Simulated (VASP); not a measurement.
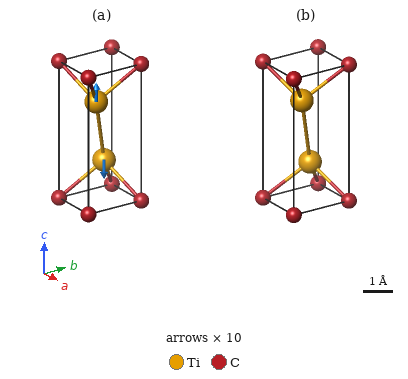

The structure of solid Ti$_{2}$C (a generated structure, set up in P-3m1) before (left) and after (right) a relaxation, at one scale. The blue arrows give the displacements (the part carried along by the change of the cell is left out), 10 times their true length.

A ball-and-stick model of the cell of the calculation, seen slightly off an axis.

The run lets cell and atoms move.

All numbers below come from Kohn-Sham DFT of a periodic cell, PBE, VASP PAW PBE potentials, recommended (VASP).

Input file:
```
ALGO     = Fast           # electronic algorithm
EDIFF    = 1E-4           # SCF threshold, eV
EDIFFG   = -0.08          # ionic threshold
ENCUT    = 520            # plane-wave cutoff, eV
GGA      = PE             # functional
IBRION   = 2              # ionic algorithm
ISIF     = 3              # what is computed and relaxed
ISMEAR   = 0              # smearing method
KPAR     = 2            
LASPH    = True           # aspherical terms in the spheres
LCHARG   = False          # write CHGCAR
LREAL    = False          # projectors in reciprocal space
LWAVE    = False          # write WAVECAR
NELM     = 60             # most SCF steps
NSW      = 24             # ionic steps
PREC     = Normal         # precision mode
SIGMA    = 0.15           # smearing width, eV
```

Launched with:
```bash
cat potpaw_PBE.64/Ti_sv/POTCAR potpaw_PBE.64/C/POTCAR > POTCAR
mpirun -np 2 vasp_std > vasp.out
```

**What changed between the two?**

The largest moves relative to the cell, 0.070 Å, are those of Ti atoms. C stays in place. The volume changes by +8.8 %, with a = b 2.936 → 3.068 Å (+4.5 %), c 4.931 → 4.912 Å (−0.4 %). Among the contacts that change: Ti–Ti 2.992 → 3.142 Å, Ti–Ti 2.936 → 3.068 Å, Ti–Ti 2.992 → 2.917 Å, C–Ti 2.096 → 2.117 Å. Bond angles that change, for instance: Ti–C–Ti 91.1° → 87.1°, Ti–C–Ti 88.9° → 92.9°. The space group stays P-3m1 (No. 164). The energy falls by 68.0 meV per atom in 9 geometry steps. Largest force component: 0.64 eV/Å at the start, 0.034 eV/Å at the end. Pressure: 11.29 GPa at the start and −0.59 GPa at the end. It ran on 2 threads of AMD EPYC 9R45 96-Core Processor (Zen 5), on a shared host.

Run time: the PBE cell relaxation behind this (3 atoms in its input) took 35 s of wall time on 2 MPI ranks of AMD EPYC 9R45 (Zen 5). The machine was shared with other jobs.
